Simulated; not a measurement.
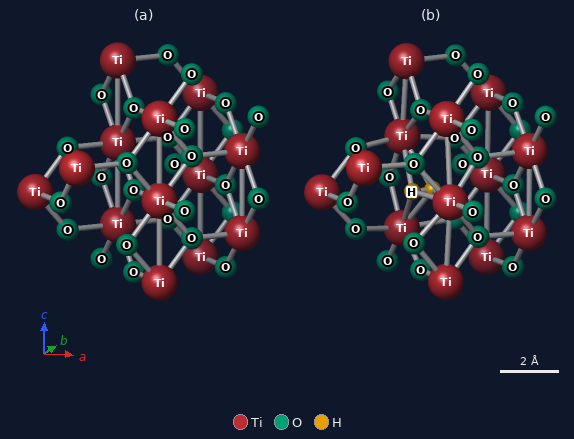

Left: perfect TiO$_{2}$. Right: the same region with a pair of point defects, after relaxing the atoms in a supercell of 72 sites. A ball-and-stick model of the atoms within 4.7 Å of one point, seen slightly off an axis.

All numbers below come from DFT, PBEsol, PAW, plane waves. Set-up: plane-wave cutoff 420 eV; k-point mesh 1 × 1 × 1; mesh shifted by (0.25, 0.25, 0.25); collinear spin. Fermi-Dirac smearing of 0.01 eV. The axes drawn are those of the host's conventional cell.

What kind of defect was made?

Answer. An oxygen atom is replaced by hydrogen and an extra hydrogen atom is put between the host's atoms (an interstitial), the two sites 1.8 Å apart.

The charge state of the cell is 0.

How does the lattice respond?

Answer. In the host the O atom has 3 Ti at 1.94 to 1.98 Å; the H atom ends with 1 H at 0.79 Å. The H atom starts at a place that has, in the undisturbed host, about 4 O at 1.81 to 1.82 Å around it and ends with 1 H at 0.79 Å. Of the host's atoms, a titanium atom moves furthest from its site, by 0.30 Å. The H atom itself moves about 0.40 Å from where it was put, the exact value depending on how a shift of the host is counted. The H atom itself moves about 1.45 Å from where it was put, the exact value depending on how a shift of the host is counted. The cell's net moment is 2.00 μB.

The PBEsol relaxation behind this (73 atoms in its input) took 28 s of wall time on one NVIDIA GB200 GPU, with 8 threads of Arm Neoverse V2. Launch command: `dft run in.yaml --threads 8 --pin off --max-ram 118750MiB --runs-dir r --events-out ev --progress --plain --backend cuda --devices 0, --max-vram 170GiB`. The machine was shared, and the program was a development build.
